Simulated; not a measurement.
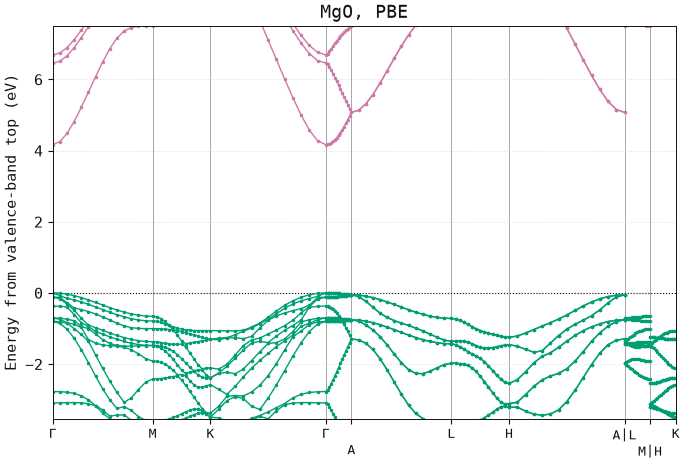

Write a caption that states what the plot shows.

Band structure of MgO, space group P6_3/mmc, 8 atoms in the cell. Method: DFT PBE, scalar-relativistic, plane waves, PAW, no spin polarisation, 12×12×4 k mesh, 420 eV cutoff, Gaussian smearing of 0.02 eV. Energies are counted from the top of the valence band.

The material is gapped. The gap along this path is 4.17 eV and direct: both edges lie at Γ. Two bands meet at the valence-band top at Γ: it is doubly degenerate (spin aside). The next level lies only 0.12 eV lower. The direct gaps are 4.17 eV at Γ and 5.13 eV at A.

The structure is an invented one, so it need not be a known or stable phase.

Timing: the PBE single point behind this (8 atoms in its input) took 2.2 min on one thread of Arm Neoverse N1, with a peak memory of 0.55 GiB. The host was shared, and the program was a development build.
